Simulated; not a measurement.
WS₂ (space group P-3m1, No. 164). Coordinates: coordinates from a relaxation with the program, DFT, PBE, PAW with the program's default frozen-core files, scalar-relativistic; the starting structure was generated, so it need not be a known form of this composition.

```
W S
1.0
     3.21100    0.00000    0.00000
    -1.60550    2.78081    0.00000
     0.00000    0.00000    7.07082
W S
1 2
Direct
  0.00000 0.00000 0.00000
  0.33333 0.66667 0.22301
  0.66667 0.33333 0.77699
```

Describe how the polyhedra about W are linked (bonds: S–W below 2.7 Å).

W: WS6 octahedron, sharing edges with six neighbours.

They form layers of edge-sharing octahedra parallel to (001).

Centre to centre across a shared edge: 3.21 Å.

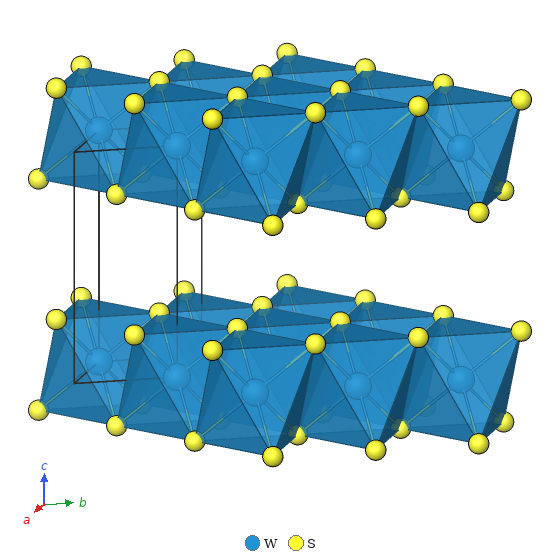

Polyhedra are drawn about W (bonds: S–W below 2.7 Å); other atoms are plain spheres.

Time and hardware: the run behind this (3 atoms in its input) took 59 s of wall time on one thread of Arm Neoverse V1. The host was shared, and the program was a development build.
